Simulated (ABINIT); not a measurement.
# CuO (P-6m2) in ABINIT: reference runs, part 2 of 2

ABINIT 10.8.3 (patched build). The steps go on from the part before.

### Step 3. Single point, PBE (atoms moved at random, drawn with an rms of 0.05 Å)

The input, run.abi:

```
# Pseudopotentials
pp_dirpath "./"
pseudos "Cu.GGA_PBE-JTH.xml, O.GGA_PBE-JTH.xml"

# Structure
acell 5.3598776583 5.3598776558 5.2309750363
rprim
     1.0000000000     0.0000000000     0.0000000000
    -0.4999999985     0.8660254047     0.0000000000
     0.0000000000     0.0000000000     1.0000000000
ntypat 2
znucl 29 8
natom 2
typat 1 2
xred
     0.0118650000     0.0046010000    -0.0191100000
     0.6452750000     0.3278360000     0.5076110000
chkprim 0
chksymtnons 0
tolsym 1.0e-6

# Plane-wave basis
ecut 707.496042 eV
pawecutdg 48.0
pawxcdev 0

# k points
kptopt 1
ngkpt 11 11 10
nshiftk 1
shiftk 0.0 0.0 0.0

# Exchange and correlation
ixc 11

# Bands and occupations
nband 17
occopt 3
tsmear 0.05 eV

# SCF cycle
nstep 100
tolvrs 1.0e-9

# Output
iomode 3
prtwf 0
prteig 0
prtebands 0
enunit 2
prtden 1
prtvha 1
prtvclmb 1
prtpot 1
```

Potentials or basis: JTH PAW PBE v2.0.

Launch:

```console
mpirun --bind-to none -np 4 abinit run.abi > log 2>&1
```

run.abo:

```text
.Version 10.8.3 of ABINIT
 Symmetries : space group P1 (#  1); Bravais aP (primitive triclinic)
================================================================================
 Values of the parameters that define the memory need of the present run
     intxc =       0    ionmov =       0      iscf =      17    lmnmax =      18
     lnmax =       6     mgfft =      27  mpssoang =       3    mqgrid =    3001
     natom =       2  nloc_mem =       2    nspden =       1   nspinor =       1
    nsppol =       1      nsym =       1    n1xccc =       1    ntypat =       2
    occopt =       3   xclevel =       2
       mpw =         838          nfft =       19683          nkpt =         606
Pmy_natom=         1
 PAW method is used; the additional fine FFT grid is defined by:
   mgfftf=        36    nfftf =     46656
================================================================================
================================================================================

--------------------------------------------------------------------------------
------------- Echo of variables that govern the present computation ------------
--------------------------------------------------------------------------------
 -outvars: echo values of preprocessed input variables --------
            acell      5.3598776583E+00  5.3598776558E+00  5.2309750363E+00 Bohr
              amu      6.35460000E+01  1.59994000E+01
          chkprim           0
      chksymtnons           0
             ecut      2.60000000E+01 Hartree
           enunit           2
                       outvar_i_n : Printing only first  50 k-points.
              ixc          11
                       outvar_i_n : Printing only first  50 k-points.
         kptrlatt       11    0    0      0   11    0      0    0   10
          kptrlen      5.23097504E+01
            natom           2
            nband          17
            ngfft          27      27      27
          ngfftdg          36      36      36
             nkpt         606
            nstep         100
             nsym           1
           ntypat           2
                       prtocc : prtvol=0, do not print more k-points.
           occopt           3
        pawecutdg      4.80000000E+01 Hartree
         pawxcdev           0
        prtebands           0
           prteig           0
           prtpot           1
         prtvclmb           1
           prtvha           1
[... 176 lines left out ...]
   2.00000    2.00000    2.00000    1.99593    1.09943    0.00000    0.00000    0.00000
   0.00000
 prteigrs : prtvol=0 or 1, do not print more k-points.

 Fermi (or HOMO) energy (eV) =   5.76027   Average Vxc (eV)= -11.85360
 Eigenvalues (   eV  ) for nkpt= 606  k points:
 kpt#   1, nband= 17, wtk=  0.00083, kpt=  0.0000  0.0000  0.0000 (reduced coord)
-106.37049  -63.87989  -63.73789  -63.60347  -13.53159    2.11341    2.12699    2.38717
   3.21980    3.99080    4.07464    5.45051    5.75030    6.80781   20.78200   22.13698
  22.66125
 prteigrs : prtvol=0 or 1, do not print more k-points.

--- !EnergyTerms
iteration_state     : {dtset: 1, }
comment             : Components of total free energy in Hartree
kinetic             :  1.84060018120942E+01
hartree             :  4.94051527138318E+01
xc                  : -5.62765098872633E+00
Ewald energy        : -1.27864794813706E+02
psp_core            :  8.03025553605915E+00
local_psp           : -1.25377794489566E+02
PAW spherical_terms : -3.10212117523534E+01
internal            : -2.14050041982367E+02
'-kT*entropy'       : -8.19244337829466E-04
total_energy        : -2.14050861226705E+02
total_energy_eV     : -5.82462066112474E+03
...

--- !EnergyTermsDC
iteration_state     : {dtset: 1, }
comment             : '"Double-counting" decomposition of free energy'
band_energy         : -2.11543144820669E+01
Ewald energy        : -1.27864794813706E+02
psp_core            :  8.03025553605915E+00
xc_dc               : -4.77447807710877E+01
PAW spherical_terms : -2.53164020407748E+01
internal            : -2.14050036571576E+02
'-kT*entropy'       : -8.19244337829466E-04
total_energy_dc     : -2.14050855815914E+02
total_energy_dc_eV  : -5.82462051388963E+03
...

--- !EnergyTermsWithPAWCore
iteration_state     : {dtset: 1, }
comment             : 'Components of total free energy, including PAW core contributions'
Total energy        : -1.73018615821439E+03
Total energy DC     : -1.73018615280359E+03
Total energy (eV)   : -4.70807638286216E+04
Total energy DC (eV): -4.70807636813865E+04
...

 Cartesian components of stress tensor (hartree/bohr^3)
  sigma(1 1)= -1.25046130E-04  sigma(3 2)=  9.78784246E-06
  sigma(2 2)= -1.12131286E-04  sigma(3 1)=  2.65335518E-05
  sigma(3 3)=  2.25776515E-04  sigma(2 1)=  1.22449708E-05

-Cartesian components of stress tensor (GPa)         [Pressure=  1.1181E-01 GPa]
- sigma(1 1)= -3.67898415E+00  sigma(3 2)=  2.87968267E-01
- sigma(2 2)= -3.29901633E+00  sigma(3 1)=  7.80644046E-01
- sigma(3 3)=  6.64257441E+00  sigma(2 1)=  3.60259478E-01

== END DATASET(S) ==============================================================
================================================================================

 -outvars: echo values of variables after computation  --------
            acell      5.3598776583E+00  5.3598776558E+00  5.2309750363E+00 Bohr
           etotal     -2.1405085582E+02
            fcart      9.3454923532E-04 -5.4473154967E-04  5.4243833027E-03
                      -9.3454923532E-04  5.4473154967E-04 -5.4243833027E-03
            rprim      1.0000000000E+00  0.0000000000E+00  0.0000000000E+00
                      -4.9999999850E-01  8.6602540470E-01  0.0000000000E+00
                       0.0000000000E+00  0.0000000000E+00  1.0000000000E+00
           strten     -1.2504612971E-04 -1.1213128594E-04  2.2577651509E-04
                       9.7878424593E-06  2.6533551824E-05  1.2244970756E-05
           xangst      2.7128031519E-02  1.1301572482E-02 -5.2898635190E-02
                       1.3652849467E+00  8.0527327023E-01  1.4051244954E+00
             xred      1.1865000000E-02  4.6010000000E-03 -1.9110000000E-02
                       6.4527500000E-01  3.2783600000E-01  5.0761100000E-01
 Calculation completed.
```

Wall time 67 s (4 MPI ranks of Arm Neoverse V2, shared host); peak memory 0.64 GiB.

Results:

| Item | Value |
| --- | --- |
| Free energy | -5824.6205 eV |
| Pressure | 0.1 GPa |
| Largest force | 0.284 eV/Å |
| Band gap on the k mesh | none (metal or under the smearing width) |
| Valence electrons inside the program's atomic spheres | Cu 17.24; O 4.47 |

Forces on the atoms (eV/Å):
```
Cu   0.048 -0.028  0.279
O   -0.048  0.028 -0.279
```

Stress tensor (GPa, compression positive):
```
 3.68 -0.36 -0.78
-0.36  3.30 -0.29
-0.78 -0.29 -6.64
```

Levels at points of the mesh, in eV from the Fermi level:
```tsv
k point	band 9	band 10	band 11	band 12	band 13	band 14	band 15	band 16	band 17
(0.00, 0.00, 0.00)	-2.54	-1.77	-1.69	-0.31	-0.01	1.05	15.02	16.38	16.90
(0.00, 0.00, 0.50)	-2.23	-2.22	-1.52	-0.46	0.08	7.08	7.59	20.72	21.13
```

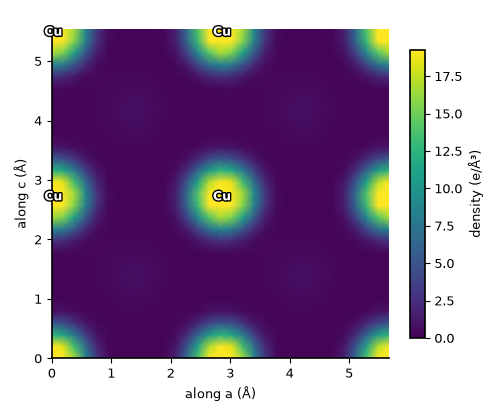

Electron density as the program wrote it (valence pseudo-density with compensation charges) in the ac plane at y = 0.005 (fractional), which holds Cu.

Caveat: an odd number of electrons without spin polarisation forces a metal; a magnetic or distorted state may lie lower; the run has no spin polarisation, which matters if the crystal is magnetic; semilocal functionals often make such compounds metallic where correlation or magnetic order opens a gap, which also shifts bond lengths.

### Step 4. Equation of state, PBE

The input, run.abi:

```
# Datasets: one volume each
ndtset 7
scalecart1 3*0.9795861087
scalecart2 3*0.9864848297
scalecart3 3*0.9932883884
scalecart4 3*1.0000000000
scalecart5 3*1.0066227096
scalecart6 3*1.0131594038
scalecart7 3*1.0196128224

# Pseudopotentials
pp_dirpath "./"
pseudos "Cu.GGA_PBE-JTH.xml, O.GGA_PBE-JTH.xml"

# Structure
acell 3*1.0 Angstrom
rprim
     2.8363251100     0.0000000000     0.0000000000
    -1.4181625500     2.4563296000     0.0000000000
     0.0000000000     0.0000000000     2.7681127800
ntypat 2
znucl 29 8
natom 2
typat 1 2
xred
     0.0000000000     0.0000000000     0.0000000000
     0.6666666667     0.3333333333     0.5000000000

# Plane-wave basis
ecut 26.0
pawecutdg 48.0
pawxcdev 0

# k points
kptopt 1
ngkpt 11 11 10
nshiftk 1
shiftk 0.0 0.0 0.0

# Exchange and correlation
ixc 11

# Bands and occupations
nband 17
occopt 3
tsmear 0.05 eV

# SCF cycle
nstep 100
tolvrs 1.0e-9

# Output
iomode 3
prtwf 0
prtden 0
prteig 0
prtebands 0
enunit 2
```

Potentials or basis: JTH PAW PBE v2.0.

Launch:

```console
mpirun --bind-to none -np 4 abinit run.abi > log 2>&1
```

run.abo:

```text
.Version 10.8.3 of ABINIT
 DATASET    1 : space group P-6 m 2 (#187); Bravais hP (primitive hexag.)
================================================================================
 Values of the parameters that define the memory need for DATASET  1.
     intxc =       0    ionmov =       0      iscf =      17    lmnmax =      18
     lnmax =       6     mgfft =      27  mpssoang =       3    mqgrid =    3001
     natom =       2  nloc_mem =       2    nspden =       1   nspinor =       1
    nsppol =       1      nsym =      12    n1xccc =       1    ntypat =       2
    occopt =       3   xclevel =       2
       mpw =         796          nfft =       17496          nkpt =          96
Pmy_natom=         1
 PAW method is used; the additional fine FFT grid is defined by:
   mgfftf=        36    nfftf =     41472
================================================================================
================================================================================
[... 77 lines left out ...]
================================================================================
 Values of the parameters that define the memory need for DATASET  7.
     intxc =       0    ionmov =       0      iscf =      17    lmnmax =      18
     lnmax =       6     mgfft =      27  mpssoang =       3    mqgrid =    3001
     natom =       2  nloc_mem =       2    nspden =       1   nspinor =       1
    nsppol =       1      nsym =      12    n1xccc =       1    ntypat =       2
    occopt =       3   xclevel =       2
       mpw =         890          nfft =       19683          nkpt =          96
Pmy_natom=         1
 PAW method is used; the additional fine FFT grid is defined by:
   mgfftf=        36    nfftf =     46656
================================================================================
================================================================================

--------------------------------------------------------------------------------
------------- Echo of variables that govern the present computation ------------
--------------------------------------------------------------------------------
 -outvars: echo values of preprocessed input variables --------
            acell      1.8897261259E+00  1.8897261259E+00  1.8897261259E+00 Bohr
              amu      6.35460000E+01  1.59994000E+01
             ecut      2.60000000E+01 Hartree
           enunit           2
                       outvar_i_n : Printing only first  50 k-points.
              ixc          11
           jdtset        1    2    3    4    5    6    7
                       outvar_i_n : Printing only first  50 k-points.
         kptrlatt       11    0    0      0   11    0      0    0   10
          kptrlen1     5.12419048E+01
          kptrlen2     5.16027752E+01
          kptrlen3     5.19586677E+01
          kptrlen4     5.23097504E+01
          kptrlen5     5.26561827E+01
          kptrlen6     5.29981155E+01
          kptrlen7     5.33356922E+01
            natom           2
            nband          17
           ndtset           7
            ngfft1         27      27      24
            ngfft2         27      27      24
            ngfft3         27      27      24
            ngfft4         27      27      27
            ngfft5         27      27      27
            ngfft6         27      27      27
            ngfft7         27      27      27
          ngfftdg1         36      36      32
          ngfftdg2         36      36      36
          ngfftdg3         36      36      36
          ngfftdg4         36      36      36
[... 50 lines left out ...]
           xangst5     0.0000000000E+00  0.0000000000E+00  0.0000000000E+00
                       1.4275546354E+00  8.2419905254E-01  1.3932225935E+00
           xangst6     0.0000000000E+00  0.0000000000E+00  0.0000000000E+00
                       1.4368247304E+00  8.2955114436E-01  1.4022697469E+00
           xangst7     0.0000000000E+00  0.0000000000E+00  0.0000000000E+00
                       1.4459767270E+00  8.3483505207E-01  1.4112016422E+00
            xcart1     0.0000000000E+00  0.0000000000E+00  0.0000000000E+00
                       2.6252308541E+00  1.5156777393E+00  2.5620952420E+00
            xcart2     0.0000000000E+00  0.0000000000E+00  0.0000000000E+00
                       2.6437190044E+00  1.5263518779E+00  2.5801387607E+00
            xcart3     0.0000000000E+00  0.0000000000E+00  0.0000000000E+00
                       2.6619521256E+00  1.5368787753E+00  2.5979333835E+00
            xcart4     0.0000000000E+00  0.0000000000E+00  0.0000000000E+00
                       2.6799388341E+00  1.5472634063E+00  2.6154875199E+00
            xcart5     0.0000000000E+00  0.0000000000E+00  0.0000000000E+00
                       2.6976872908E+00  1.5575104825E+00  2.6328091342E+00
            xcart6     0.0000000000E+00  0.0000000000E+00  0.0000000000E+00
                       2.7152052314E+00  1.5676244703E+00  2.6499057763E+00
            xcart7     0.0000000000E+00  0.0000000000E+00  0.0000000000E+00
                       2.7324999985E+00  1.5776096087E+00  2.6667846121E+00
             xred      0.0000000000E+00  0.0000000000E+00  0.0000000000E+00
                       6.6666666667E-01  3.3333333333E-01  5.0000000000E-01
            znucl       29.00000    8.00000

================================================================================

 chkinp: Checking input parameters for consistency, jdtset=   1.

 chkinp: Checking input parameters for consistency, jdtset=   2.
[... 40 lines left out ...]
 getcut: wavevector=  0.0000  0.0000  0.0000  ngfft=  36  36  32
         ecut(hartree)=     48.000   => boxcut(ratio)=   2.00235

--- Pseudopotential description ------------------------------------------------
- pspini: atom type   1  psp file is ./Cu.GGA_PBE-JTH.xml
 Pseudopotential format is: paw10
 basis_size (lnmax)=  6 (lmn_size= 18), orbitals=   0   0   1   1   2   2
 Spheres core radius: rc_sph= 2.00090475
 Shapefunction is SIN type: shapef(r)=[sin(pi*r/rshp)/(pi*r/rshp)]**2
 Radius for shape functions =  1.80603571
 Compensation charge density is not taken into account in XC energy/potential

- pspini: atom type   2  psp file is ./O.GGA_PBE-JTH.xml
 Pseudopotential format is: paw10
 basis_size (lnmax)=  4 (lmn_size=  8), orbitals=   0   0   1   1
 Spheres core radius: rc_sph= 1.41465230
 Shapefunction is SIN type: shapef(r)=[sin(pi*r/rshp)/(pi*r/rshp)]**2
 Radius for shape functions =  1.20231231
 Compensation charge density is not taken into account in XC energy/potential

   1.04508689E+03                                ecore*ucvol(ha*bohr**3)
--------------------------------------------------------------------------------

[... 1334 lines left out ...]
-Cartesian components of stress tensor (GPa)         [Pressure= -9.3123E+00 GPa]
- sigma(1 1)=  5.43185081E+00  sigma(3 2)=  0.00000000E+00
- sigma(2 2)=  5.43184904E+00  sigma(3 1)=  0.00000000E+00
- sigma(3 3)=  1.70731463E+01  sigma(2 1)= -3.29984307E-06

== END DATASET(S) ==============================================================
================================================================================

 -outvars: echo values of variables after computation  --------
            acell      1.8897261259E+00  1.8897261259E+00  1.8897261259E+00 Bohr
           etotal1    -2.1404967323E+02
           etotal2    -2.1405050612E+02
           etotal3    -2.1405097069E+02
           etotal4    -2.1405110188E+02
           etotal5    -2.1405093341E+02
           etotal6    -2.1405050102E+02
           etotal7    -2.1404982987E+02
            fcart1    -2.6257392826E-26  1.5159712861E-26 -0.0000000000E+00
                       2.6257392826E-26 -1.5159712861E-26 -0.0000000000E+00
            fcart2    -0.0000000000E+00  0.0000000000E+00 -0.0000000000E+00
                      -0.0000000000E+00  0.0000000000E+00 -0.0000000000E+00
            fcart3     1.2947587812E-26 -7.4752933309E-27 -0.0000000000E+00
                      -1.2947587812E-26  7.4752933309E-27 -0.0000000000E+00
            fcart4     2.5721377263E-26 -2.9700488209E-26 -0.0000000000E+00
                      -2.5721377263E-26  2.9700488209E-26 -0.0000000000E+00
            fcart5    -1.2776076388E-26  5.1633897989E-26 -0.0000000000E+00
                       1.2776076388E-26 -5.1633897989E-26 -0.0000000000E+00
[... 38 lines left out ...]
                       0.0000000000E+00  0.0000000000E+00 -1.1215938623E-10
           xangst1     0.0000000000E+00  0.0000000000E+00  0.0000000000E+00
                       1.3892123404E+00  8.0206211818E-01  1.3558024133E+00
           xangst2     0.0000000000E+00  0.0000000000E+00  0.0000000000E+00
                       1.3989958482E+00  8.0771062905E-01  1.3653506322E+00
           xangst3     0.0000000000E+00  0.0000000000E+00  0.0000000000E+00
                       1.4086444004E+00  8.1328122325E-01  1.3747671411E+00
           xangst4     0.0000000000E+00  0.0000000000E+00  0.0000000000E+00
                       1.4181625567E+00  8.1877653333E-01  1.3840563900E+00
           xangst5     0.0000000000E+00  0.0000000000E+00  0.0000000000E+00
                       1.4275546354E+00  8.2419905254E-01  1.3932225935E+00
           xangst6     0.0000000000E+00  0.0000000000E+00  0.0000000000E+00
                       1.4368247304E+00  8.2955114436E-01  1.4022697469E+00
           xangst7     0.0000000000E+00  0.0000000000E+00  0.0000000000E+00
                       1.4459767270E+00  8.3483505207E-01  1.4112016422E+00
             xred      0.0000000000E+00  0.0000000000E+00  0.0000000000E+00
                       6.6666666667E-01  3.3333333333E-01  5.0000000000E-01
 Calculation completed.
```

Run time: 86 s. Hardware: 4 MPI ranks of Arm Neoverse V2, shared host; peak memory 0.52 GiB.

Results:

* Equilibrium volume: 9.63 Å³/atom
* Bulk modulus at fixed shape and positions: 169 GPa
* Pressure derivative of the bulk modulus: 4.5

Energy against volume, from the lowest point:
| volume (Å³/atom) | energy (meV/atom) |
| --- | --- |
| 9.064 | 19.44 |
| 9.257 | 8.11 |
| 9.450 | 1.78 |
| 9.643 | 0.00 |
| 9.836 | 2.29 |
| 10.028 | 8.18 |
| 10.221 | 17.31 |

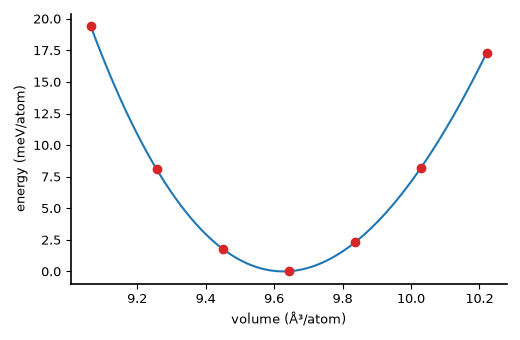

E(V) and its fit.

Caveat: pressures at fixed basis lie under the slope of the energies; the cell was scaled at fixed shape and fractional positions, which overstates the stiffness of a crystal with free parameters, most of all of layers and chains; the run has no spin polarisation, which matters if the crystal is magnetic.

### Step 5. Summary

| task | cell | gap on the mesh (eV) | pressure (GPa) |
| --- | --- | --- | --- |
| single point | as given | none | -0.8 |
| single point | atoms moved at random, drawn with an rms of 0.05 Å | none | 0.1 |
| equation of state | as given | - | - |

Alike in all rows: level PBE; potentials or basis JTH PAW PBE v2.0; no spin polarisation; k mesh 11 × 11 × 10; cutoff (eV) 707; smearing fermi-dirac 0.05 eV.

Caveats: the run has no spin polarisation, which matters if the crystal is magnetic; an odd number of electrons without spin polarisation forces a metal (some runs); a magnetic or distorted state may lie lower (some runs); semilocal functionals often make such compounds metallic where correlation or magnetic order opens a gap, which also shifts bond lengths (some runs); pressures at fixed basis lie under the slope of the energies (some runs); the cell was scaled at fixed shape and fractional positions, which overstates the stiffness of a crystal with free parameters, most of all of layers and chains (some runs).

Total energies depend on the potentials used, so only differences within one code and one set of settings carry meaning.
